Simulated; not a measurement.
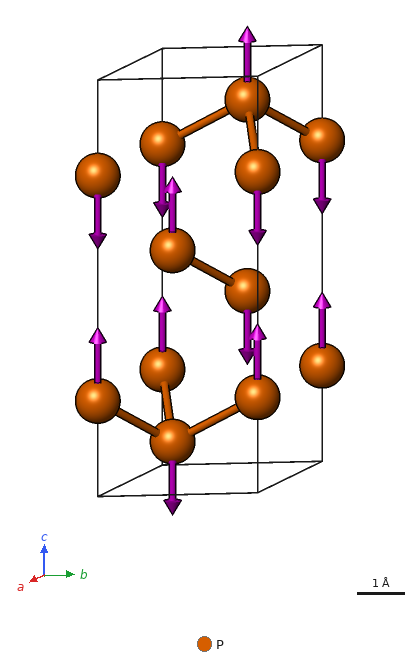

One vibrational mode of solid P (a generated structure) at the zone centre. The purple arrows give the relative displacements of the atoms. Style: ball-and-stick. Shown: the conventional cell (3 times the calculation's cell), slightly off an axis. Lengths and directions refer to the drawn axes.

Level of theory: DFT PBE, scalar-relativistic, plane waves, PAW. Set-up: plane-wave cutoff 420 eV; k-point mesh 21 × 21 × 21; occupations fermi dirac; smearing width 0.15 eV; no spin polarisation.

The frequencies depend somewhat on the k-mesh and the smearing.

Question: What mode is this, and where does it lie in the spectrum?

Answer: This is the A₁g mode at 372 cm⁻¹, the highest optical level, Raman-active by symmetry. All motion is along c; atoms of one kind move against one another, with no net shift of their sublattice.

Run time: the PBE phonon run behind this took 3.3 min of wall time on one thread of Arm Neoverse V2, with a peak memory of 1.8 GiB. The host was shared, and the program was a development build.
